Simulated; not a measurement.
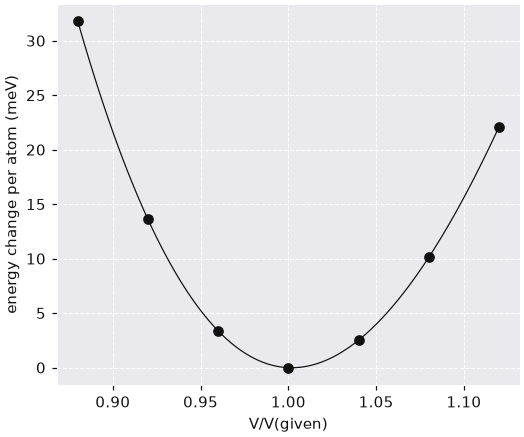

The picture above shows the energy change per atom against V/V(given).

Computed with an electronic-structure code: plane-wave DFT, scalar-relativistic PAW made under PBE with cores redone for the functional, no dispersion; the given relaxed cell is scaled uniformly, energy at zero smearing counts from the unscaled cell, pressure at the given Fermi-Dirac smearing is positive in compression. Level: revPBE, no spin polarisation.

Question: For which of these solids was it computed?
A. Y, Fd-3m (No. 227), 49.5 Å³/atom
B. Sr, P6/mmm (No. 191), 58.2 Å³/atom
C. As, Fd-3m (No. 227), 29.3 Å³/atom

Answer: B, Sr: energy change per atom from 0.00 meV to 31.81 meV, V0 58.29 Å³/atom, B0 10.1 GPa. The others give: Y, energy change per atom from −2.36 meV to 16.04 meV, V0 46.75 Å³/atom, B0 5.4 GPa; As, energy change per atom from 0.00 meV to 66.47 meV, V0 29.21 Å³/atom, B0 43.4 GPa.

Timing: 21 timed runs behind this (revPBE equation of state; inputs of 2 to 3 atoms) needed 1.2 to 5.4 s of wall time each (median 1.5 s), on 2 threads of Arm Neoverse V1 (where recorded). Some hosts were shared with other jobs. The program was a development build.
